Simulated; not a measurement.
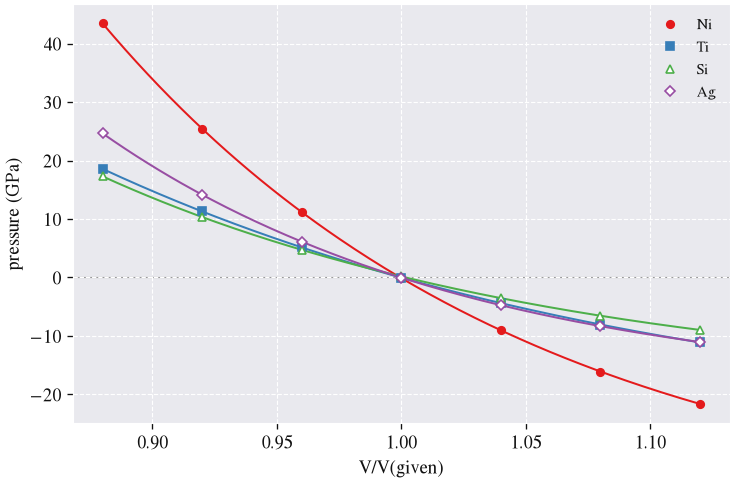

Caption: Pressure against V/V(given), with one curve for each element, for Ag, Ni, Si and Ti (all in space group Im-3m (No. 229)).

Settings that differ: Ni: k mesh 18×18×18; Ti: k mesh 16×16×16; Si: k mesh 16×16×16; Ag: k mesh 16×16×16; V(given) differs: Ni 10.07 Å³/atom, Ti 15.91 Å³/atom, Si 14.09 Å³/atom, Ag 16.12 Å³/atom.

The fitted equilibrium volumes, smallest first, are Ni 10.03, Si 14.12, Ti 15.84, Ag 16.11 Å³/atom. The fitted bulk moduli, smallest first, are Si 102, Ti 120, Ag 134, Ni 254 GPa. For Ni, the pressure falls from 43.46 GPa at V/V(given) 0.88 to −21.63 GPa at 1.12, and changes sign near 1.00. For Ti, the pressure falls from 18.58 GPa at V/V(given) 0.88 to −11.11 GPa at 1.12, and changes sign near 1.00. For Si, the pressure falls from 17.30 GPa at V/V(given) 0.88 to −8.97 GPa at 1.12, and changes sign near 1.00.

Computed with an electronic-structure code: plane-wave DFT, scalar-relativistic PAW made under PBE with cores redone for the functional, no dispersion; the given relaxed cell is scaled uniformly, energy at zero smearing counts from the unscaled cell, pressure at the given Fermi-Dirac smearing is positive in compression. Level: LDA, no spin polarisation.

- wave cutoff: 420 eV
- smearing width: 0.1 eV

Caveats: held non-magnetic: a magnetic state may lie lower (Ni).

Input of one of the runs behind the figure:
```
crystal:
  lattice:
    - [-1.4581956152, 1.4581956152, 1.4581956152]
    - [1.4581956152, -1.4581956152, 1.4581956152]
    - [1.4581956152, 1.4581956152, -1.4581956152]
  atoms:
    - { symbol: Si, position: [0.0, 0.0, 0.0] }
hamiltonian:
  xc: lda
  pseudopotentials:
    kind: paw
    paw:
      Si: "pseudopotentials/Si.paw"
basis:
  ecutwfc: 420
  fft_grid_basis: typed
kpoints:
  mp_grid: { grid: [16, 16, 16], shift: [0, 0, 0] }
magnetization:
  spin_polarized: false
scf:
  occupations: { method: fermi_dirac, width: 0.1 }
  lower_state_search: "off"
output:
  stress: true
```

Run times: 28 timed runs behind this needed 0.52 to 2.1 s of wall time each (median 0.82 s), on 2 threads of Arm Neoverse N1 or Arm Neoverse V2 (where recorded). Launch command of the longest: `dft run input.yaml --threads 2 --pin off --max-ram 5120MiB --backend cpu --events-out ev --progress --plain --runs-dir out`. Some hosts were shared, so the times are rough. The program was a development build.
